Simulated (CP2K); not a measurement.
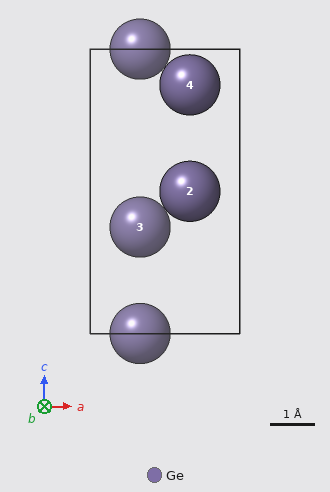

*The structure as given in the input (spheres-only view of the cell of the calculation, along the b axis; atoms are numbered from 1 in the order of the input). An atom can appear more than once, as a periodic image.*

**Single-point calculation, with input and output: Ge**

Ge (P6₃/mmc, 4 atoms in the cell), computed with with the settings of its input (CP2K 2026.2).

The structure was built on a prototype by a generator. Some settings of this run were made unusual or wrong on purpose. The geometry comes from this level: r2SCAN.

The program's output
```
CP2K| version string:                                       CP2K version 2026.2
 CP2K|            -lib tblite libvori libbqb
 CP2K| Input file name                                                   run.inp

 GLOBAL| Force Environment number                                              1
 GLOBAL| Cholesky decomposition library                                ScaLAPACK
 GLOBAL| Direct generalized diagonalization requested                          F
 GLOBAL| Matrix multiplication library                                 ScaLAPACK

 GENERATE|  Preliminary Number of Bonds generated:                             0
 GENERATE|  Achieved consistency in connectivity generation.

 *******************************************************************************
 *******************************************************************************
 **                                                                           **
 **     #####                         ##              ##                      **
 **    ##   ##            ##          ##              ##                      **
 **   ##     ##                       ##            ######                    **
 **   ##     ##  ##   ##  ##   #####  ##  ##   ####   ##    #####    #####    **
 **   ##     ##  ##   ##  ##  ##      ## ##   ##      ##   ##   ##  ##   ##   **
 **   ##  ## ##  ##   ##  ##  ##      ####     ###    ##   ######   ######    **
 **    ##  ###   ##   ##  ##  ##      ## ##      ##   ##   ##       ##        **
 **     #######   #####   ##   #####  ##  ##  ####    ##    #####   ##        **
 **           ##                                                    ##        **
 **                                                                           **
 **                                                ... make the atoms dance   **
 **                                                                           **
 **                      J. Chem. Phys. 152, 194103 (2020)                    **
 **                                                                           **
 *******************************************************************************

 *** available. The full set of unoccupied MOs will be used. Use           ***
 *** 'ADDED_MOS -1' to always use all available MOs and to get rid of this ***
 *** warning.                                                              ***

 TOTAL NUMBERS AND MAXIMUM NUMBERS

  Total number of            - Atomic kinds:                                   1
                             - Atoms:                                          4
                             - Shell sets:                                     4
                             - Shells:                                         8
                             - Primitive Cartesian functions:                 16
                             - Cartesian basis functions:                     16
                             - Spherical basis functions:                     16

  Maximum angular momentum of the orbital basis functions:                     1

 SCF PARAMETERS         Density guess:                                    ATOMIC
                        --------------------------------------------------------
                        max_scf:                                              80
                        max_scf_history:                                       0
                        max_diis:                                              4
                        --------------------------------------------------------
                        eps_scf:                                        1.00E-06
                        eps_scf_history:                                0.00E+00
                        eps_diis:                                       1.00E-01
                        eps_eigval:                                     1.00E-05
                        --------------------------------------------------------
                        level_shift [a.u.]:                             0.000000
                        added MOs                                         8    0
                        --------------------------------------------------------
                        Mixing method:                            BROYDEN_MIXING
                                                charge density mixing in g-space
                        --------------------------------------------------------
                        Smear method:                                FERMI_DIRAC
                        Electronic temperature [K]:                        232.0
                        Electronic temperature [a.u.]:                  7.35E-04
                        Accuracy threshold:                             1.00E-10
                        --------------------------------------------------------
                        No outer SCF

 Extrapolation method: initial_guess

 Number of electrons:                                                         16
 Number of occupied orbitals:                                                  8
 Number of molecular orbitals:                                                16

 Number of orbital functions:                                                 16
 Number of independent orbital functions:                                     16

 SCF WAVEFUNCTION OPTIMIZATION

  ------------------------------------------------------------------------------
     1 NoMix/Diag. 0.30E+00    0.1     0.66794936       -15.1039224259 -1.51E+01
     2 Broy./Diag. 0.30E+00    0.1     0.00096166       -16.0215594202 -9.18E-01
     3 Broy./Diag. 0.30E+00    0.1     0.00377313       -15.6009445794  4.21E-01
     4 Broy./Diag. 0.30E+00    0.1     0.00018544       -15.5904707351  1.05E-02
     5 Broy./Diag. 0.30E+00    0.1     0.00046525       -15.5728154556  1.77E-02
     6 Broy./Diag. 0.30E+00    0.1     0.00000460       -15.5725880177  2.27E-04
     7 Broy./Diag. 0.30E+00    0.1     0.00000837       -15.5728208500 -2.33E-04
     8 Broy./Diag. 0.30E+00    0.1     0.00000011       -15.5728201635  6.87E-07

  *** SCF run converged in     8 steps ***

  Electronic density on regular grids:        -15.9999408416        0.0000591584
  Core density on regular grids:               16.0000000122        0.0000000122
  Total charge density on r-space grids:        0.0000591707
  Total charge density g-space grids:           0.0000591707

  Overlap energy of the core charge distribution:               0.00000003377662
  Self energy of the core charge distribution:                -33.43345680283001
  Core Hamiltonian energy:                                      8.74095465961014
  Hartree energy:                                              13.96764352960628
  Exchange-correlation energy:                                 -4.84796158269455
  Electronic entropic energy:                                  -0.00000000095896
  Fermi energy:                                                 0.21867871251771

  Total energy:                                               -15.57282016349044
  Total energy (extrapolated to T->0):                        -15.57282016301096

 KPOINTS| Band Structure Calculation
 KPOINTS| Number of k-point sets                                               8
 KPOINTS| Number of added MOs/bands                                            6
 KPOINTS| Number of k-points in set    1                                       1
 KPOINTS| In units of b-vector [2pi/Bohr]
 KPOINTS| Special point     1 not specifi     0.000000     0.000000     0.000000
 KPOINTS| Time for k-point line                                            0.001
 KPOINTS| Number of k-points in set    2                                       1
 KPOINTS| In units of b-vector [2pi/Bohr]
 KPOINTS| Special point     1 not specifi     0.500000     0.000000     0.000000
 KPOINTS| Time for k-point line                                            0.001
 KPOINTS| Number of k-points in set    3                                       1
 KPOINTS| In units of b-vector [2pi/Bohr]
 KPOINTS| Special point     1 not specifi     0.333333     0.333333     0.000000
 KPOINTS| Time for k-point line                                            0.001
 KPOINTS| Number of k-points in set    4                                       1
 KPOINTS| In units of b-vector [2pi/Bohr]
 KPOINTS| Special point     1 not specifi     0.000000     0.000000     0.500000
 KPOINTS| Time for k-point line                                            0.001
 KPOINTS| Number of k-points in set    5                                       1
 KPOINTS| In units of b-vector [2pi/Bohr]
 KPOINTS| Special point     1 not specifi     0.500000     0.000000     0.500000
 KPOINTS| Time for k-point line                                            0.001
 KPOINTS| Number of k-points in set    6                                       1
 KPOINTS| In units of b-vector [2pi/Bohr]
 KPOINTS| Special point     1 not specifi     0.333333     0.333333     0.500000
 KPOINTS| Time for k-point line                                            0.001
 KPOINTS| Number of k-points in set    7                                       1
 KPOINTS| In units of b-vector [2pi/Bohr]
 KPOINTS| Special point     1 not specifi     0.000000     0.000000     0.050000
 KPOINTS| Time for k-point line                                            0.001
 KPOINTS| Number of k-points in set    8                                       1
 KPOINTS| In units of b-vector [2pi/Bohr]
 KPOINTS| Special point     1 not specifi     0.000000     0.000000     0.150000
 KPOINTS| Time for k-point line                                            0.001

 ENERGY| Total FORCE_EVAL ( QS ) energy [hartree]            -15.572820962601190

 FORCES| Atomic forces [hartree/bohr]
 FORCES|   Atom     x               y               z               |f|
 FORCES|      1 -8.86965791E-06  5.12240827E-06  1.65070262E-03   1.65073440E-03
 FORCES|      2  8.86965649E-06 -5.12239812E-06  1.65070185E-03   1.65073363E-03
 FORCES|      3 -8.86965710E-06  5.12256721E-06 -1.65070262E-03   1.65073440E-03
 FORCES|      4  8.86965567E-06 -5.12253667E-06 -1.65070183E-03   1.65073360E-03
 FORCES| Sum    -2.85669938E-12  4.06862873E-11  2.32389819E-11
 FORCES| Total atomic force                                       4.69423581E-11

 STRESS| Analytical stress tensor [bar]
 STRESS|                        x                   y                   z
 STRESS|      x       -2.67389805169E+04   4.03704705987E+02   2.46419031316E-09
 STRESS|      y        4.03704705987E+02  -2.62728123832E+04  -6.35360363692E-07
 STRESS|      z        2.46419031316E-09  -6.35360363692E-07  -3.18315634223E+04
 STRESS| 1/3 Trace                                            -2.82811187741E+04
 STRESS| Determinant                                          -2.23567470816E+13

 STRESS| Eigenvectors and eigenvalues of the analytical stress tensor [bar]
 STRESS|                        1                   2                   3
 STRESS| Eigenvalues  -3.18315634223E+04  -2.69720570145E+04  -2.60397358856E+04
 STRESS|      x          -0.000000000010      0.866027747444      0.499995940641
 STRESS|      y           0.000000000115     -0.499995940641      0.866027747444
 STRESS|      z           1.000000000000      0.000000000066     -0.000000000095
```

This output came from the following input.

The input
```
&GLOBAL
 PROJECT run
 RUN_TYPE ENERGY_FORCE
 PRINT_LEVEL LOW
&END GLOBAL
&FORCE_EVAL
 METHOD QS
 STRESS_TENSOR ANALYTICAL
 &DFT
  BASIS_SET_FILE_NAME BASIS_MOLOPT
  POTENTIAL_FILE_NAME GTH_POTENTIALS
  &QS
   EXTRAPOLATION USE_GUESS
  &END QS
  &MGRID
   CUTOFF 30
   REL_CUTOFF 50
  &END MGRID
  &XC
   &XC_FUNCTIONAL PBE
   &END XC_FUNCTIONAL
  &END XC
  &KPOINTS
   SCHEME MONKHORST-PACK 5 5 3
   SYMMETRY F
   FULL_GRID F
  &END KPOINTS
  &SCF
   ADDED_MOS 10
   EPS_SCF 1e-6
   MAX_SCF 80
   &DIAGONALIZATION
   &END DIAGONALIZATION
   &MIXING
    METHOD BROYDEN_MIXING
    ALPHA 0.3
   &END MIXING
   &SMEAR
    METHOD FERMI_DIRAC
    ELECTRONIC_TEMPERATURE [K] 232
   &END SMEAR
   &PRINT
    &ITERATION_INFO
    &END ITERATION_INFO
   &END PRINT
  &END SCF
  &PRINT
   &BAND_STRUCTURE
    FILE_NAME bands.bs
    ADDED_MOS 6
    &KPOINT_SET
     UNITS B_VECTOR
     SPECIAL_POINT 0.00000000 0.00000000 0.00000000
     NPOINTS 0
    &END KPOINT_SET
    &KPOINT_SET
     UNITS B_VECTOR
     SPECIAL_POINT 0.50000000 0.00000000 0.00000000
     NPOINTS 0
    &END KPOINT_SET
    &KPOINT_SET
     UNITS B_VECTOR
     SPECIAL_POINT 0.33333333 0.33333333 0.00000000
     NPOINTS 0
    &END KPOINT_SET
    &KPOINT_SET
     UNITS B_VECTOR
     SPECIAL_POINT 0.00000000 0.00000000 0.50000000
     NPOINTS 0
    &END KPOINT_SET
    &KPOINT_SET
     UNITS B_VECTOR
     SPECIAL_POINT 0.50000000 0.00000000 0.50000000
     NPOINTS 0
    &END KPOINT_SET
    &KPOINT_SET
     UNITS B_VECTOR
     SPECIAL_POINT 0.33333333 0.33333333 0.50000000
     NPOINTS 0
    &END KPOINT_SET
    &KPOINT_SET
     UNITS B_VECTOR
     SPECIAL_POINT 0.00000000 0.00000000 0.05000000
     NPOINTS 0
    &END KPOINT_SET
    &KPOINT_SET
     UNITS B_VECTOR
     SPECIAL_POINT 0.00000000 0.00000000 0.15000000
     NPOINTS 0
    &END KPOINT_SET
   &END BAND_STRUCTURE
  &END PRINT
 &END DFT
 &SUBSYS
  &CELL
   A 3.99761521 0.00000000 0.00000000
   B -1.99880760 3.46203633 0.00000000
   C 0.00000000 0.00000000 6.59281952
  &END CELL
  &COORD
   SCALED
   Ge 0.33333333 0.66666667 0.00036960
   Ge 0.66666667 0.33333333 0.50036960
   Ge 0.33333333 0.66666667 0.37463040
   Ge 0.66666667 0.33333333 0.87463040
  &END COORD
  &KIND Ge
   BASIS_SET SZV-MOLOPT-SR-GTH
   POTENTIAL GTH-PBE
  &END KIND
 &END SUBSYS
 &PRINT
  &STRESS_TENSOR
  &END STRESS_TENSOR
  &FORCES
  &END FORCES
 &END PRINT
&END FORCE_EVAL
```

Run as:
```bash
cp2k.psmp -i run.inp
```

Outcome

```csv
quantity,value
outcome,converged
space group (tolerance 0.01 Å),P6₃/mmc (194)
electrons treated,16
free energy,−423.7580 eV
band gap,0.55 eV
pressure,−2.83 GPa
largest force (length of the vector),0.085 eV/Å
hardware,"2 threads of Arm Neoverse V2, 112 GiB of memory available, shared host"
wall time,1.2 s (CPU time 2.1 s)
peak memory,0.15 GiB
```

What went wrong

Some settings of this run were drawn to be unusual or wrong. It converged; results that depend on the unusual settings are not reference values.
